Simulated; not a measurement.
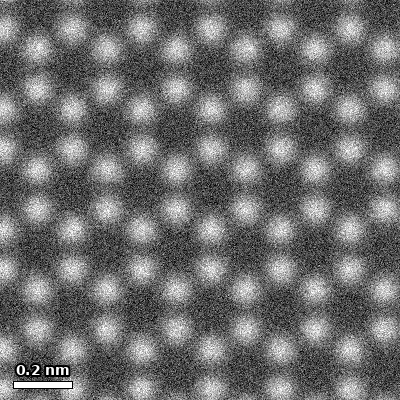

Phase-contrast TEM-like image of Mn (P6_3/mmc, No. 194) along [001]. Simulated in the weak-phase-object approximation with neutral-atom potentials: 200 kV, Cs = −15 µm, defocus +74 Å (negative is underfocus), defocus spread 15 Å, aperture 1.22 1/Å. Shot noise was added. Atomic positions: coordinates from a relaxation with DFT, LDA (PW92), plane waves (420 eV) with PAW, scalar-relativistic; the starting structure was generated, so it need not be a known form of this composition.

Question: What point resolution do these settings give, and which lattice spacings pass?

Answer: About 0.8 Å (0.66 |Cs|^(1/4) λ^(3/4) with λ = 0.0251 Å). The spacings that carry visible contrast are {100} at 2.10 Å, {110} at 1.22 Å, {200} at 1.05 Å.

Question: Do the atom columns appear dark or bright, and why?

Answer: Bright. With negative Cs and overfocus sin χ is positive over the pass band, so the strongest columns (Mn) come out brighter than the background.

The run behind this (2 atoms in its input) needed 65 s on 2 threads of Intel Xeon Platinum 8259CL (Skylake/Cascade Lake). The host was shared, and the program was a development build.
